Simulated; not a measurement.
Input of the run:

```
crystal:
  lattice:
    - [-1.405291, 1.405291, 1.405291]
    - [1.405291, -1.405291, 1.405291]
    - [1.405291, 1.405291, -1.405291]
  atoms:
    - { symbol: Co, position: [0.0, 0.0, 0.0] }
  symmetry: { tolerance: 0.0003 }
kpoints:
  mp_grid: { grid: [17, 17, 17], shift: [0, 0, 0] }
  band_path:
    path:
      - [0.0, 0.0, 0.0]
      - [0.5, -0.5, 0.5]
      - [0.0, 0.0, 0.5]
      - [0.0, 0.0, 0.0]
      - [0.25, 0.25, 0.25]
      - [0.5, -0.5, 0.5]
      - [0.25, 0.25, 0.25]
      - [0.0, 0.0, 0.5]
    npoints: 8
magnetization:
  spin_polarized: false
scf:
  occupations: { method: methfessel_paxton, width: 0.0457 }
  lower_state_search: "off"
  max_iter: 200
hamiltonian:
  pseudopotentials: { kind: paw }
  xc: pbe
basis:
  ecutwfc: 420
  fft_grid_basis: typed
output:
  forces: true
  stress: true
  eigenvalues: true
  bader: true
  populations: true
  elf: true
  write_potential: true
  volumetric_format: npy
  dos:
    e_range: [-12, 8]
    de: 0.05
    projected: { site_lists: { Co: [Co] } }
checkpoint:
  read: saved_state
```

What will the band structure and density of states look like? The path is Γ–H–N–Γ–P–H–P–N.

A metal: 4 bands cross the Fermi level along this path. The density of states at the Fermi level is about 3.8 per eV and cell (mean within 0.25 eV). By projected weight, the states within 0.3 eV of the Fermi level are Co 3d almost alone. Over the range shown, the centre of the Co 3d weight lies 1.2 eV below the Fermi level, and about 75 % of the shell is filled.

The run has no spin polarisation, so a magnetic state may lie lower. The structure was built from a prototype or by substitution, so it need not be a known phase. The cell is at −11 GPa in this functional.

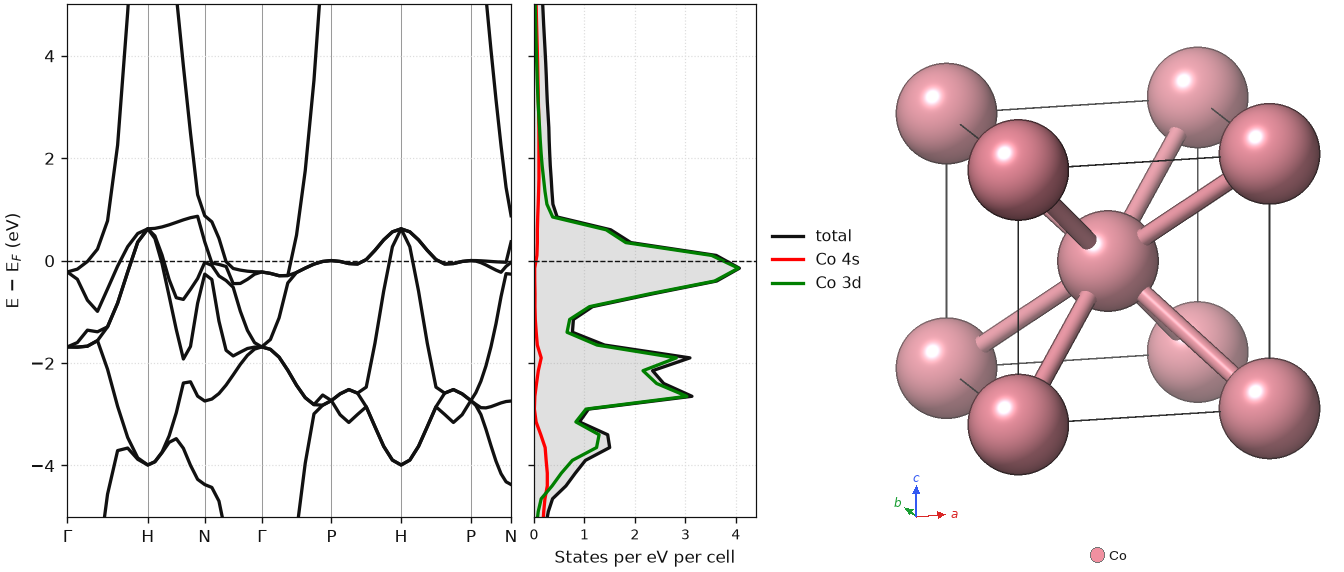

Band structure and density of states, beside the structure. Energies are counted from the Fermi level. The path runs straight from each named point to the next. The partial curves are projected on Löwdin-orthogonalised atomic shells.

(Drawn from a calculation with the program.)

Time and hardware: the run behind this took 7.1 s of wall time on one thread (processor not recorded). The program was a development build.
